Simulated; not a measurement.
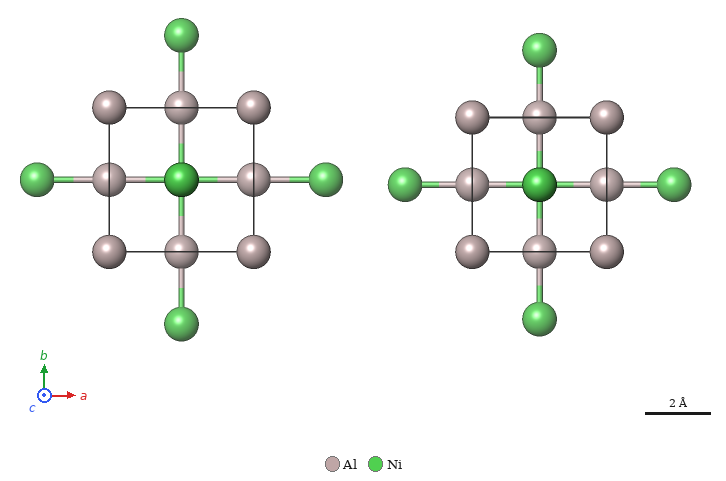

Two geometries of solid Al₄Ni (a generated structure, set up in Pm-3m) (coarse preliminary run), drawn at one scale. One is the start of a relaxation, the other its converged end. A ball-and-stick model of the cell of the calculation, seen along the c axis.

Level of theory: DFT PBE, scalar-relativistic, plane waves, PAW. Set-up: plane-wave cutoff 420 eV; k-point mesh 4 × 4 × 4; occupations gaussian; smearing width 0.1 eV; collinear spin; cell and atoms relaxed; force threshold 0.04 eV/Å; at most 70 steps.

Q: Which of the two is the end point?

A: The left one is the relaxed one. No atom moves by more than 0.005 Å relative to the cell. The volume changes by +23.7 %, with a = b = c 4.200 → 4.509 Å (+7.3 %). Among the contacts that change: Al–Ni 2.100 → 2.254 Å. The space group stays Pm-3m (No. 221). After 4 accepted moves (6 points after the start) the energy has fallen by 230 meV per atom. All forces vanish by symmetry, so only the cell relaxes. Pressure: 25.03 GPa at the start and 0.04 GPa at the end. The SCF was repeated twice at an unchanged geometry on a basis and grid sized afresh for the cell, which shifted the energy by 4.0 meV per atom at most. The program noted that the starting moments weren't kept.

Limits of the set-up: the k-point mesh may be coarse for a cell with partly filled bands.

Time and hardware: the PBE cell relaxation behind this (5 atoms in its input) needed 39 s of wall time on one thread of Arm Neoverse N1, with a peak memory of 0.34 GiB. Command: `dft run input.yaml --threads 1 --pin off --max-ram 2560MiB --backend cpu --events-out ev --progress --plain --runs-dir out`. The host was shared with other jobs. The program was a development build.
